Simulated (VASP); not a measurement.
This input was run:

INCAR:
```
SYSTEM = BaTiO3
PREC = Accurate
ENCUT = 520
EDIFF = 1E-6
ISMEAR = 0
SIGMA = 0.02
LREAL = .FALSE.
LASPH = .TRUE.
NELM = 100
ALGO = Fast
ISIF = 2
LWAVE = .FALSE.
LCHARG = .FALSE.
LMAXMIX = 4
NBANDS = 28
KPAR = 2
```

KPOINTS:
```
regular mesh
0
G
  8 8 8
  0 0 0
```

POSCAR:
```
BaTiO3                                  
1.0
    3.9501508371      0.0000000000     -0.0000000000
   -0.0000000000      3.9501508371     -0.0000000000
   -0.0000000000     -0.0000000000      3.9501508371
  Ba              Ti              O             
     1     1     3
Direct
     0.0000000000000000    0.0000000000000000    0.0000000000000000
     0.5000000000000000    0.5000000000000000    0.5000000000000000
     0.5000000000000000    0.5000000000000000    0.0000000000000000
     0.0000000000000000    0.5000000000000000    0.5000000000000000
     0.5000000000000000    0.0000000000000000    0.5000000000000000
```

KPOINTS_OPT:
```
path GXMGRX,MR
15
line-mode
reciprocal
 0.0000000000  0.0000000000  0.0000000000  G
 0.0000000000  0.5000000000  0.0000000000  X

 0.0000000000  0.5000000000  0.0000000000  X
 0.5000000000  0.5000000000  0.0000000000  M

 0.5000000000  0.5000000000  0.0000000000  M
 0.0000000000  0.0000000000  0.0000000000  G

 0.0000000000  0.0000000000  0.0000000000  G
 0.5000000000  0.5000000000  0.5000000000  R

 0.5000000000  0.5000000000  0.5000000000  R
 0.0000000000  0.5000000000  0.0000000000  X

 0.5000000000  0.5000000000  0.0000000000  M
 0.5000000000  0.5000000000  0.5000000000  R
```

System: cubic perovskite-type BaTiO3, space group Pm-3m, 5 atoms in the cell.

Method: LDA, VASP PAW LDA potentials, release 64 (Ba_sv, Ti_sv, O), no spin polarisation, no spin-orbit coupling, 8×8×8 k mesh, 520 eV cutoff (VASP 6.6.1).

What does the calculation give for the electronic structure? The path is Γ–X–M–Γ–R–X|M–R.

The bands leave a gap. The gap along this path is 1.73 eV and indirect, from the valence-band top at R to the conduction-band bottom at Γ; the smallest direct gap is 1.83 eV, at Γ. At M the top valence band lies only 0.10 eV lower. Three bands meet at the valence-band top at R: it is triply degenerate (spin aside). The top valence band spans 1.0 eV and the lowest conduction band 2.7 eV. The direct gaps are 1.83 eV at Γ, 2.63 eV at X and 4.39 eV at R.

LDA, GGA and most meta-GGA functionals understate gaps. BaTiO3 is cubic only at high temperature; at room temperature it is distorted.

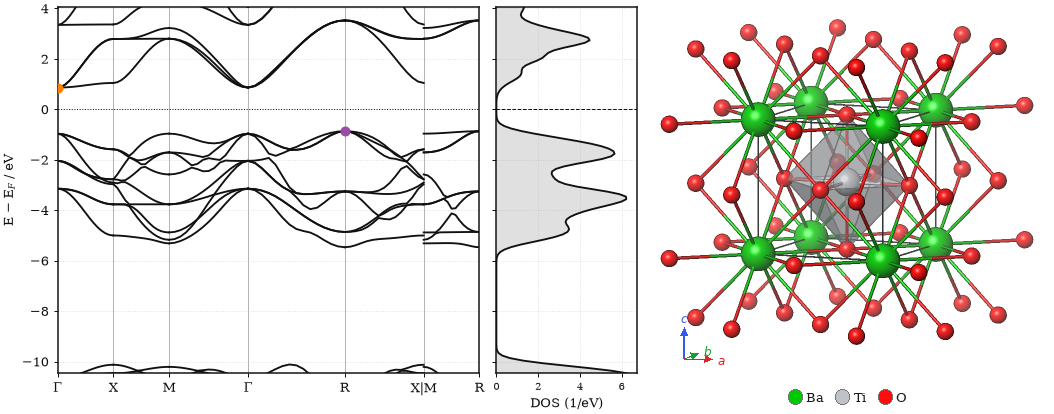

Band structure and density of states, beside the structure. Energies are counted from the Fermi level, put mid-gap where there is a gap. The DOS curve is built from the levels of the k mesh with Gaussians 0.55 eV wide, which also blur the band edges; ripples of that width can come from the mesh.

The LDA band structure behind this (5 atoms in its input) needed 70 s on 2 MPI ranks of Intel Xeon Platinum 8559C (Emerald Rapids). The command was `mpirun -np 2 vasp_std > vasp.out`. The host was shared with other jobs.
